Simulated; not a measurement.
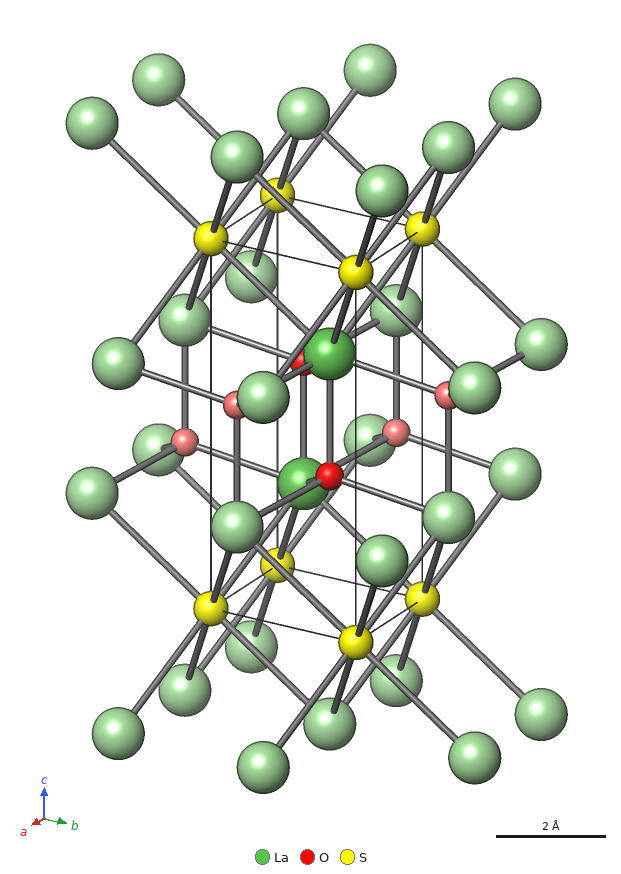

Ball-and-stick representation of a periodic structure, projected slightly off an axis. One simulation cell is outlined, and atoms on its boundary appear in each equivalent place. Atoms outside the box are added where they are bonded to one inside, in fainter colours.

```yaml
crystal:
  lattice:
    - [1.99992, 3.46396, 0.00000]
    - [-1.99992, 3.46396, 0.00000]
    - [0.00000, 0.00000, 7.00120]
  atoms:
    - { symbol: La, position: [0.33330, 0.33340, 0.29000] }
    - { symbol: La, position: [0.66670, 0.66660, 0.71000] }
    - { symbol: O, position: [0.33330, 0.33340, 0.62000] }
    - { symbol: O, position: [0.66670, 0.66660, 0.38000] }
    - { symbol: S, position: [0.00000, 0.00000, 0.00000] }
```

Level of theory: DFT, PAW plane waves, r2SCAN. Settings were an energy cutoff of 500 eV, k-point mesh 7×7×4, Gaussian smearing of 0.011 eV, no spin polarisation.

Question: What does a Bader analysis give?

Answer: La +2.04 e; S -1.37 e; O -1.36 e.

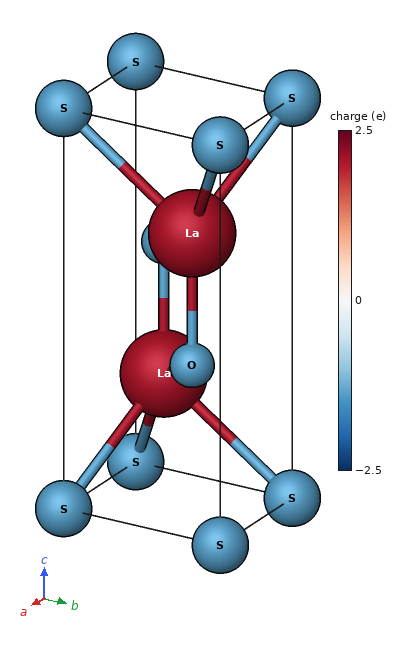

The atoms coloured by those charges.

The picture shows a generated cell, made by putting these elements into a known structure type (the compound may or may not exist in this form); the geometry isn't optimised. An electronic-structure calculation with the program was run on it.

At this level of theory the cell isn't at rest (compressed, at 5 GPa and forces up to 1.6 eV/Å), so its distances can differ from those at equilibrium, the more so the softer the solid.

Time and hardware: the run behind this (5 atoms in its input) needed 40 s (wall time) on one thread (processor not recorded). The program was a development build.
